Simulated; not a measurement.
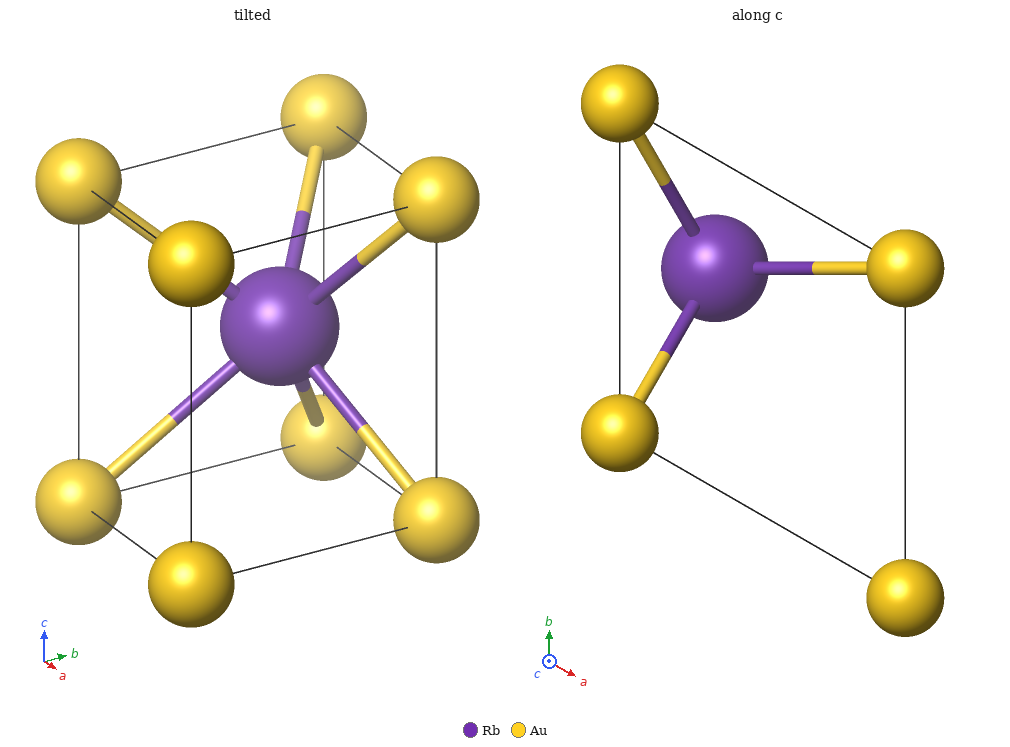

The crystal in a ball-and-stick representation, seen slightly off an axis and along the c axis. Lines trace the edges of the conventional unit cell. Cell: a = 4.85 Å, b = 4.85 Å, c = 4.37 Å, α = 90.00°, β = 90.00°, γ = 120.00°.

The initial geometry was a structure type filled with these elements by a generator (whether the compound takes this form wasn't checked). Earlier steps of the study may have refined or changed the cell and positions. It was the input of a calculation with the program.

Question: Explain the picture.

Answer: The material is RbAu. Space group P-6m2 (No. 187), lattice primitive hexagonal. Prototype: tungsten carbide (WC) type. The cell holds 2 atoms (1 Rb, 1 Au), Z = 1. Rb sits among six Au in a trigonal prismatic arrangement at about 3.6 Å. The coordination shell of Au holds six Rb in a trigonal prismatic arrangement at about 3.6 Å. The bonds build a three-dimensional framework.

The numbers come from an electronic-structure code, DFT LDA, scalar-relativistic, plane waves, PAW, using plane waves up to 420 eV, 6×6×6 k-mesh, Gaussian smearing of 0.02 eV, no spin polarisation.

Question: Predict the gap.

Answer: A semiconductor at this level, with a gap of 1.80 eV, indirect.

Question: How are the electrons shared out in a Bader analysis?

Answer: Rb +0.77 e; Au -0.77 e.

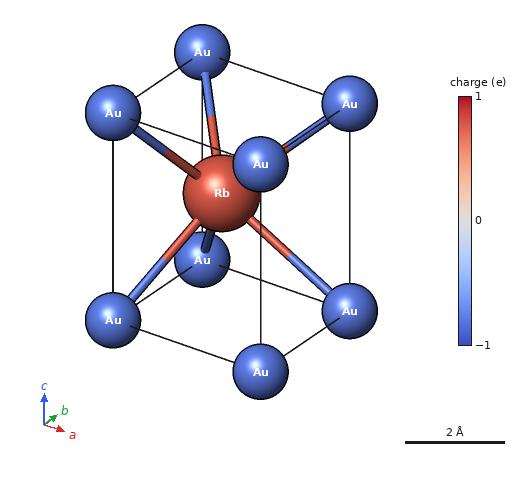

The atoms coloured by those charges. The run's cell of 2 atoms is drawn.

Question: Do the forces and the stress vanish for this geometry?

Answer: No. All forces vanish to within 0.01 eV/Å. The pressure is -2.0 GPa, so the cell would contract.

The LDA single point behind this (2 atoms in its input) took 22 s of wall time on one thread of Intel Xeon Platinum 8375C (Ice Lake), with a peak memory of 0.42 GiB. The command was `dft run input.yaml --threads 1 --pin off --max-ram 2048MiB --backend cpu --events-out ev --progress --plain --runs-dir out`. The host was shared, and the program was a development build.
